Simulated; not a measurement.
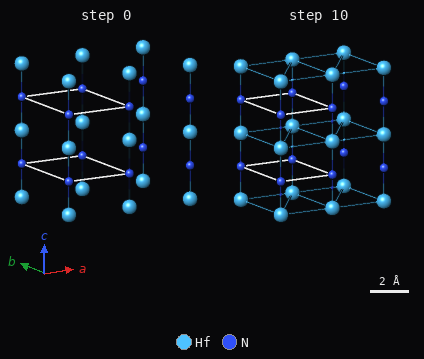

The structure of crystalline HfN (a generated structure, set up in P6/mmm) before (left) and after (right) a relaxation, at one scale.

A ball-and-stick model of the cell of the calculation, repeated 2 × 1 × 1 with one cell outlined, seen from a free direction.

The run lets cell and atoms move.

All numbers below come from Kohn-Sham DFT of a periodic cell, PBE, built-in PAW.

Input
```yaml
crystal:
  lattice:
    - [3.43321, 0.0, 0.0]
    - [-1.7166, 2.97324, 0.0]
    - [0.0, 0.0, 3.96982]
  atoms:
    - { symbol: Hf, position: [0.0, 0.0, 0.5] }
    - { symbol: "N", position: [0.0, 0.0, 0.0] }
hamiltonian:
  xc: pbe
  pseudopotentials: { kind: paw }
kpoints:
  mp_grid: { grid: [9, 9, 7] }
scf:
  occupations: { method: fermi_dirac, width: 0.05 }
output:
  forces: true
  stress: true
  eigenvalues: true
relax:
  f_tol: 0.01
  max_steps: 40
  cell: { stress_tol: 0.05, p_target: 30.0 }
```

Launched with:
```bash
dft run input.yaml --threads 2 --pin off --max-ram 5632MiB --backend cpu --events-out ev --progress --plain --runs-dir out
```

**What changed between the two?**

Over 8 accepted moves (10 points after the start) the energy rises by 410 meV per atom. With the target pressure of 30 GPa, the enthalpy E + pV changes by −651 meV per atom. All forces vanish by symmetry, so only the cell relaxes. The pressure goes from 0.57 to 30.00 GPa. The SCF was repeated twice at an unchanged geometry on a basis and grid sized afresh for the cell, which shifted the energy by 2.5 meV per atom at most. No atom moves by more than 0.005 Å relative to the cell. Cell: a = b 3.433 → 2.918 Å (−15.0 %), c 3.970 → 3.958 Å (−0.3 %). Volume −28.0 %. Near-neighbour distances that change, for instance: Hf–Hf 3.433 → 2.918 Å, Hf–N 1.985 → 1.979 Å. The space group stays P6/mmm (No. 191). Cost: 14 s on 2 threads of Arm Neoverse V1, on a shared host, peak memory 0.34 GiB.
